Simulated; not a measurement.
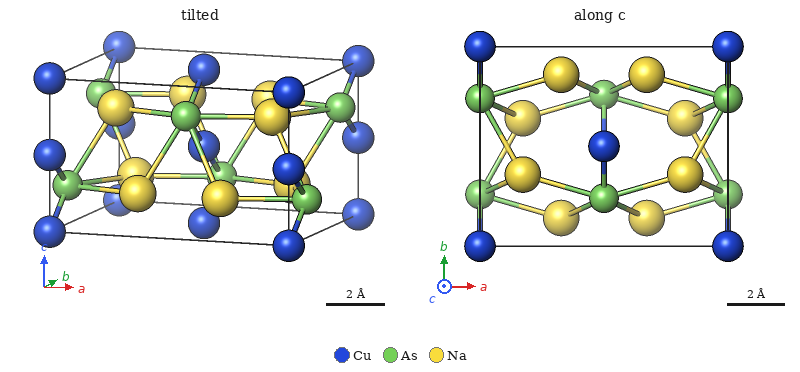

The figure gives a ball-and-stick picture of the atoms, viewed slightly off an axis and along the c axis. The lines enclose the conventional unit cell; boundary atoms appear with their images. Cell: a = 8.84 Å, b = 7.11 Å, c = 5.40 Å, α = 90.00°, β = 90.00°, γ = 90.00°.

This is a generated cell, made by putting these elements into a known structure type (the compound may or may not exist in this form), not relaxed. The program was used for an electronic-structure calculation on it.

### What can be read from this drawing?

The formula is Na$_{2}$CuAs. The atoms follow space group Cmcm (No. 63); the Bravais lattice is base-centred orthorhombic. With Z = 4, the cell contains 8 Na, 4 Cu, 4 As. Cu bonds to two As in a linear arrangement at about 2.3 Å. Each As atom has eight Na and two Cu (about 3.0 to 3.2 Å to Na, 2.3 Å to Cu) around it. Some metal-metal contacts may not be counted. With all bonds counted the structure is a three-dimensional framework. Leaving out the bonds to Na, what remains is CuAs chains along [001].

All computed values are from DFT, PAW plane waves, PBEsol. Settings: a 420 eV plane-wave basis, k-points about 0.23 Å⁻¹ apart, Gaussian smearing of 0.046 eV, no spin polarisation.

### Is it conducting or gapped at this level?

A semiconductor at this level, with a gap of 0.61 eV on the k-mesh.

### What does a Bader analysis give?

Na +0.78 e; Cu -0.25 e; As -1.32 e.

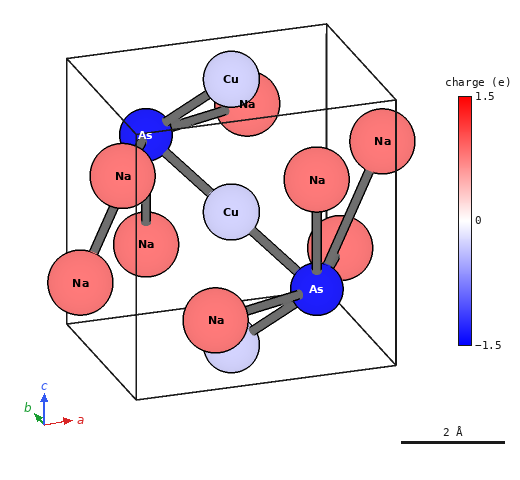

The atoms coloured by those charges. The run's cell of 8 atoms is drawn, so axes and origin can differ from the first picture.

### Does the calculation find this structure at rest?

No. The largest force is 0.46 eV/Å, on As. The pressure is -0.5 GPa. The stress isn't hydrostatic: its largest component is 1.0 GPa in size.

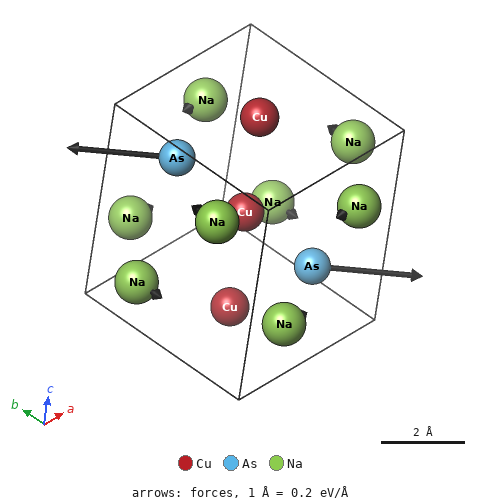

The forces as arrows. The run's cell of 8 atoms is drawn, so axes and origin can differ from the first picture.

The run behind this (8 atoms in its input) needed 1.8 min of wall time on one thread (processor not recorded). The program was a development build.
